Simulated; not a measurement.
System: Cu.

Input

```
crystal:
  lattice:
    - [4.334979, -0.608164, 0.49293]
    - [-0.621172, 5.110378, -0.547595]
    - [0.556741, -0.575806, 5.554332]
  atoms:
    - { symbol: Cu, position: [0.7131535993, 0.2923601975, 0.5000864293] }
    - { symbol: Cu, position: [0.513151708, 0.0923563852, 0.9000840089] }
    - { symbol: Cu, position: [0.5131499006, 0.5923557935, 0.9000856391] }
    - { symbol: Cu, position: [0.3131523964, 0.3923566599, 0.3000841935] }
    - { symbol: Cu, position: [0.113153799, 0.6923583612, 0.7000845375] }
    - { symbol: Cu, position: [0.3131513333, 0.8923575109, 0.3000859693] }
    - { symbol: Cu, position: [0.9131501184, 0.9923539761, 0.1000837381] }
    - { symbol: Cu, position: [0.7131525193, 0.7923585794, 0.5000868075] }
    - { symbol: Cu, position: [0.11315203, 0.1923577862, 0.7000861415] }
    - { symbol: Cu, position: [0.9131512016, 0.492355583, 0.1000833681] }
basis:
  ecutwfc: 420
kpoints:
  mp_grid: { grid: [6, 6, 6] }
hamiltonian:
  xc: pbe
scf:
  occupations: { method: gaussian, width: 0.1 }
  n_extra_bands: 8
output:
  forces: true
  stress: true
  eigenvalues: true
  populations: true
  dos:
    method: { smearing: { sigma: 0.1, scheme: gaussian } }
    projected: true
    de: 0.02
  write_density: true
  write_potential: true
  elf: true
  volumetric_format: npy
```

Launched as:

```sh
dft run input.yaml --threads 2 --pin off --max-ram 5120MiB --backend cpu --events-out ev --progress --plain --runs-dir out
```

Space group C2/m (the run itself found P-1); a generated structure, not necessarily the stable one; computed without spin polarisation.

These are results of DFT PBE, scalar-relativistic, plane waves, PAW, not measurements.

What can the converged valence pseudo-density and electron localisation function tell about the bonding?

Answer. Cu–Cu (2.56 Å): ρ at the midpoint is about 0.25 e/Å³; the ELF is about 0.20 at the midpoint; no localised pair shows between them.

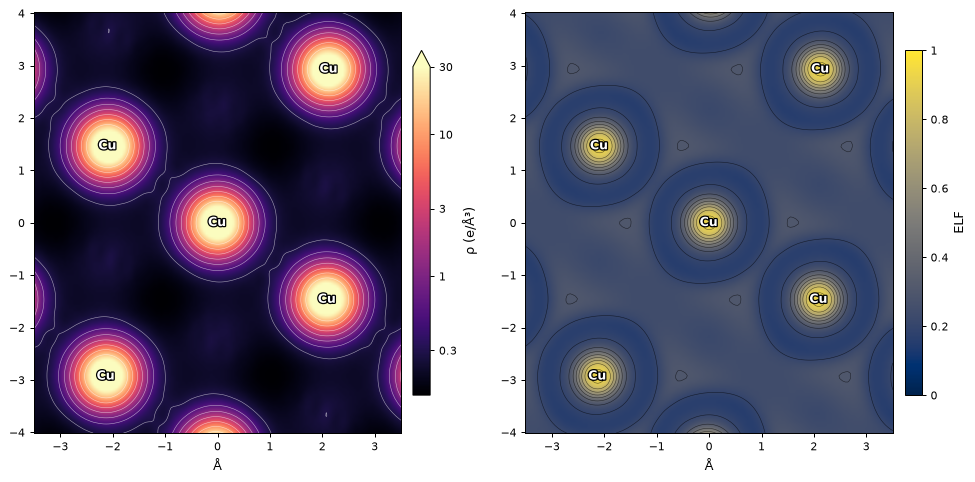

Computed valence pseudo-density and electron localisation function on the (111) plane of the calculation cell, in this order. 

Core electrons are frozen (PAW), and the valence fields are smoothed inside the atomic spheres.

Run time: the PBE single point behind this (10 atoms in its input) took 94 s (wall time) on 2 threads of Intel Xeon at 2.5 GHz (Skylake/Cascade Lake), with a peak memory of 1.2 GiB. The host was shared with other jobs. The program was a development build.
